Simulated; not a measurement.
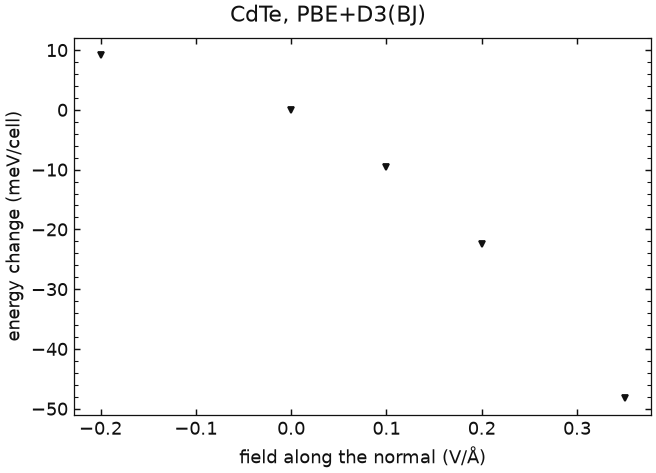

The plot gives the computed energy change against field along the normal for CdTe (a slab or sheet, periodic in two directions).

The given structure:
```yaml
crystal:
  lattice:
    - [4.67806, 0.00000, 0.00000]
    - [-2.33903, 4.05132, 0.00000]
    - [0.00000, 0.00000, 28.00000]
  atoms:
    - { symbol: Cd, position: [0.33333, 0.66667, 0.50959] }
    - { symbol: Te, position: [0.66667, 0.33333, 0.49041] }
```

Computed with an electronic-structure code: a free-standing sheet in an external electric field along +c, atoms held, the sheet is isolated along c, plane waves with PAW datasets, Γ-centred k mesh. Level: PBE with D3(BJ), no spin polarisation.

- wave cutoff: 420 eV
- k mesh: 6×6×1
- occupations: Gaussian
- smearing width: 0.02 eV
- cell kind: slab
- boundary: isolated

Q: What polarisability and permanent dipole follow from the curve?

A: A parabola through the points at small field, E = −pF − αF²/2, gives a polarisability α of 0.33 e·Å²/V per cell and a dipole p of 0.079 e·Å, which tilts the curve.

Q: How does the energy change vary with field along the normal?

A: It falls from 9.21 meV/cell at field along the normal −0.20 V/Å to −48.13 meV/cell at 0.35 V/Å.

Limits of the calculation: xc potential rough in thin density.

Run times: 4 timed runs behind this (PBE+D3(BJ) single point; inputs of 2 atoms) took 46 to 54 s of wall time each, on one thread of AMD EPYC 7571. Launch command: `dft run input.yaml --threads 1 --pin off --max-ram 2560MiB --backend cpu --events-out ev --progress --plain --runs-dir out`. The hosts were shared with other jobs. The program was a development build.
